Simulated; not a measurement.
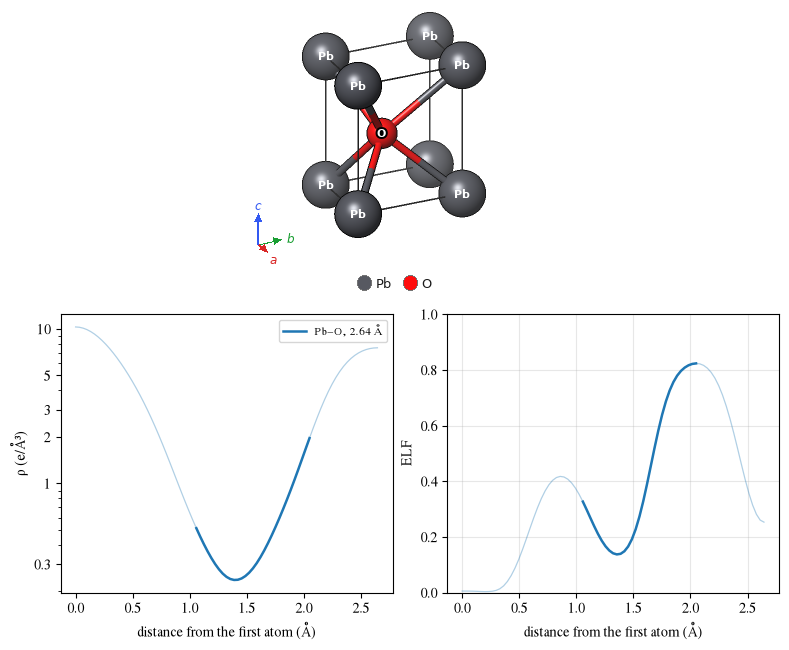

PbO. Valence electron density and ELF along straight lines between neighbouring atoms. Thin, pale parts lie inside the atomic spheres. The structure is drawn too.

Space group P-6m2; started from the WC prototype, which need not be the ambient phase; changed on purpose from its base cell (volume × 1.040); computed pressure about −3 GPa in this cell.

Method: DFT r2SCAN, scalar-relativistic, plane waves, PAW.

In a PAW calculation such maps are meaningful between the atoms, not at the nuclei.

**What can be read from the curves?**

Pb–O (2.64 Å): ρ is about 0.25 e/Å³ halfway; the ELF is about 0.15 at the midpoint: no shared electron pair shows on this line.

The r2SCAN fixed-volume relaxation behind this (2 atoms in its input) needed 31 s on 2 threads of Arm Neoverse V2, with a peak memory of 0.47 GiB. The host was shared, and the program was a development build.
